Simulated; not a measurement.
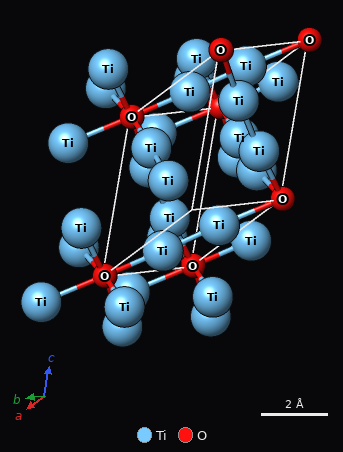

Solid Ti₆O (a generated structure, set up in P1) (coarse preliminary run), before the relaxation. Style: ball-and-stick. Shown: the cell of the calculation, from a free direction.

Level of theory: DFT PBE, scalar-relativistic, plane waves, PAW.

Input
```yaml
crystal:
  lattice:
    - [-2.9270349314, 3.0373721919, 2.9264064882]
    - [3.0753206863, -2.9961806729, 3.0335007241]
    - [2.8996159732, 2.9687617147, -2.8852149692]
  atoms:
    - { symbol: Ti, position: [0.0019393728, 0.3346478233, 0.3291656321] }
    - { symbol: Ti, position: [0.0049798788, 0.6667078897, 0.6677382371] }
    - { symbol: Ti, position: [0.3417471541, 0.01906923, 0.3298523575] }
    - { symbol: Ti, position: [0.6654057906, -0.0123911923, 0.6690777779] }
    - { symbol: Ti, position: [0.3508873911, 0.3375007753, 0.0094101691] }
    - { symbol: Ti, position: [0.6618070904, 0.656711227, -0.0006635023] }
    - { symbol: O, position: [-0.0267666778, -0.002245753, -0.0045806714] }
basis:
  ecutwfc: 420
kpoints:
  mp_grid: { grid: [6, 6, 6] }
hamiltonian:
  xc: pbe
scf:
  occupations: { method: gaussian, width: 0.2 }
  lower_state_search: "off"
output:
  forces: true
  stress: true
  eigenvalues: true
relax:
  adjacent_minimum: "off"
  f_tol: 0.025
  max_steps: 60
  cell: { stress_tol: 0.25 }
```

Run as
```bash
dft run input.yaml --threads 1 --pin off --max-ram 2560MiB --backend cpu --events-out ev --progress --plain --runs-dir out
```

What does the optimiser find from here?

After 4 accepted moves (5 points after the start) the energy has fallen by 51.0 meV per atom. The largest force component goes from 1.9 to 0.0013 eV/Å. Pressure: 6.74 GPa at the start and 0.06 GPa at the end. At 1 point the geometry stayed and the basis and grid were re-selected for the new cell (energy shift of 0.7 meV per atom at most each time). The atom that moves furthest relative to the cell is O7 (0.13 Å roughly along +a). Largest moves by element: O 0.13 Å, Ti 0.11 Å. The drawn cell changes as follows: a 5.134 → 5.241 Å (+2.1 %), b 5.257 → 5.245 Å (−0.2 %), c 5.054 → 5.238 Å (+3.6 %), α 109.2° → 109.5°, β 107.8° → 109.4°, γ 110.0° → 109.5°; the volume changes by +3.8 %. Near-neighbour distances that change, for instance: Ti3–Ti5 2.684 → 2.858 Å, Ti4–O7 1.875 → 2.021 Å, Ti5–Ti6 1.908 → 2.011 Å, Ti1–Ti5 2.754 → 2.857 Å. Among the angles between lasting bonds that change: Ti3–O7–Ti5 80.4° → 90.0°, Ti4–Ti3–O7 171.5° → 180.0°, Ti5–O7–Ti6 171.6° → 180.0°. The space group (tolerance 0.01 Å) goes from P1 (No. 1) to Im-3m (No. 229). Cost: 110 s on 1 thread of AMD EPYC 9R45 96-Core Processor (Zen 5), with other jobs on the host, peak memory 0.73 GiB.

Final geometry:

```
CELL_PARAMETERS angstrom
-3.02479 3.02869 3.02484
3.02962 -3.02699 3.02797
3.02340 3.02561 -3.02313
ATOMIC_POSITIONS crystal
Ti 0.99994 0.33379 0.33392
Ti 0.00009 0.66621 0.66607
Ti 0.33384 0.00000 0.33389
Ti 0.66616 0.00002 0.66613
Ti 0.33385 0.33378 0.99987
Ti 0.66612 0.66623 0.00014
O 0.00000 0.99998 0.99998
```

The end point in the same view:

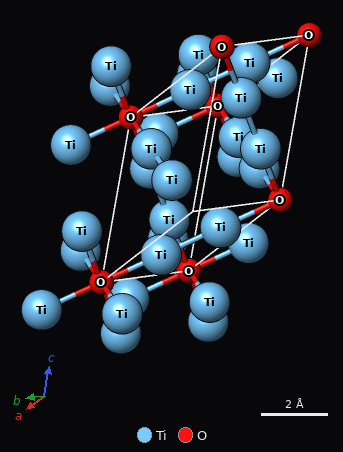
